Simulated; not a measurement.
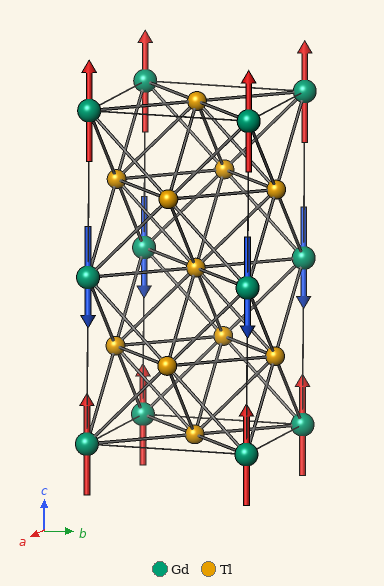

View slightly off an axis, drawn as a ball-and-stick model. One simulation cell is outlined, and atoms on its boundary appear in each equivalent place. Arrows are the site magnetic moments above 0.25 μB; longer means larger, and red and blue are up and down (without spin-orbit coupling the axis itself is arbitrary).

This is the state reached for GdTl$_{3}$. Computational set-up: DFT PBE+U, scalar-relativistic, plane waves, PAW, plane waves up to 420 eV, a 6×6×3 k-point grid, Gaussian smearing of 0.05 eV, U_eff = 6.00 eV on Gd f, collinear spins.

Characterise the magnetic order.

Antiferromagnetic (within this cell). Site moments: 1 Gd +7.2 μB and 1 Gd −7.2 μB. The net spin moment of the whole cell is 0.0 μB.

It goes back to a structure type known for this compound. The cell was then strained or its atoms displaced on purpose. The program was used for an electronic-structure calculation on it.

Timing: the PBE+U single point behind this (8 atoms in its input) took 47 s (wall time) on 2 threads of Arm Neoverse V2, with a peak memory of 1.5 GiB. The host was shared with other jobs. The program was a development build.
